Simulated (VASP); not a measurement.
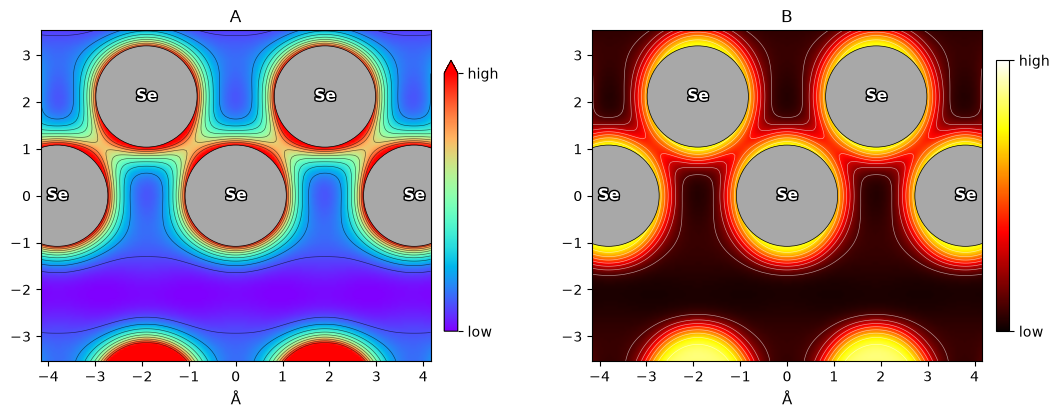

Se: 2 fields on the (110) plane of the conventional cell, with unlabelled colour scales. Grey discs cover the atomic cores.

Space group P6₃/mmc; a generated structure, not necessarily the stable one; changed on purpose from its base cell (volume × 0.96); computed pressure about 3 GPa in this cell.

Theory: VASP, Kohn-Sham DFT of a periodic cell, RPBE, VASP PAW PBE potentials, recommended.

```
Se
1.0
     3.66615    0.00000    0.00000
    -1.83308    3.17498    0.00000
     0.00000    0.00000    3.80732
Se
2
Cartesian
  0.0000 2.1167 0.9518
  1.8331 1.0583 2.8555
```

Question: The panels show electron localisation function and valence pseudo-density in some order. Assign them.

Answer: Panel A: valence pseudo-density. Panel B: electron localisation function. From the grid: Se–Se (2.85 Å): ρ at the midpoint is about 0.29 e/Å³; the ELF is about 0.45 at the midpoint.

Time and hardware: the RPBE single point behind this (2 atoms in its input) took 22 s of wall time on one MPI rank of Intel Xeon Platinum 8488C (Sapphire Rapids). Launch command: `mpirun -np 1 vasp_std > vasp.out`. The host was shared, so the time is rough.
